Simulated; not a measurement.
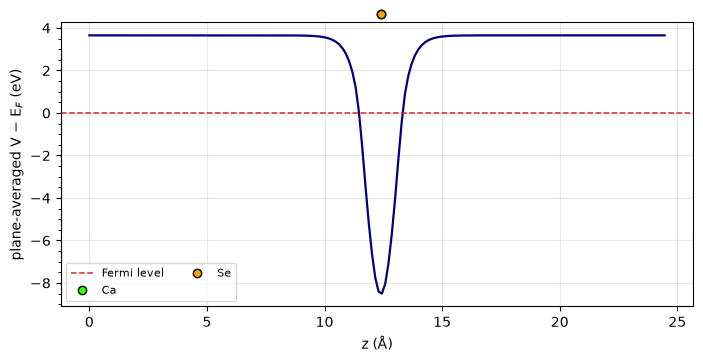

*CaSe (slab). Plane average of the electrostatic potential energy of an electron across the slab. Circles mark the heights of the atoms.*

Started from the honeycomb monolayer prototype, which need not be the ambient phase; changed on purpose from its base cell (uniaxial x strain -5.0%).

The calculation used an electronic-structure code, DFT, PBE, plane waves, PAW.

In a PAW calculation such maps are meaningful between the atoms, not at the nuclei.

The calculation's input:

```
crystal:
  lattice:
    - [4.5283665582, 0.0, 0.0]
    - [-2.2641832791, 4.1280847127, 0.0]
    - [0.0, 0.0, 24.6]
  atoms:
    - { symbol: Ca, position: [0.3372534375, 0.6745068751, 0.3333333333] }
    - { symbol: Se, position: [0.6627465625, 0.3254931249, 0.3333333333] }
  periodic: [true, true, false]
kpoints:
  mp_grid: { grid: [6, 6, 1] }
  band_path:
    path:
      - [0.0, 0.0, 0.0]
      - [0.5, 0.0, 0.0]
      - [0.3333333333, 0.3333333333, 0.0]
      - [0.0, 0.5, 0.0]
    npoints: 1
hamiltonian:
  xc: pbe
scf:
  occupations: { method: fermi_dirac, width: 0.02 }
  n_extra_bands: 4
output:
  forces: true
  stress: true
  eigenvalues: true
  write_density: true
  write_potential: true
  elf: true
  volumetric_format: npy
```

Launched as:

```sh
dft run input.yaml --threads 4 --pin off --max-ram 5529MiB --backend cpu --events-out ev --progress --plain --runs-dir out
```

### How far above the Fermi level of the calculation is the vacuum level?

3.7 eV. The slab has a gap, so where the Fermi level lies in it, or at its edge, is a convention, and this isn't a work function in the metallic sense.

### What are the slab's thickness and the vacuum gap?

The outermost nuclei are 0.0 Å apart, in 1 atomic plane; the rest of the cell's height, 24.6 Å, is vacuum.

The PBE single point behind this (2 atoms in its input) took 5 s on 4 threads of Arm Neoverse V1, with a peak memory of 0.67 GiB. The host was shared, so the time is rough. The program was a development build.
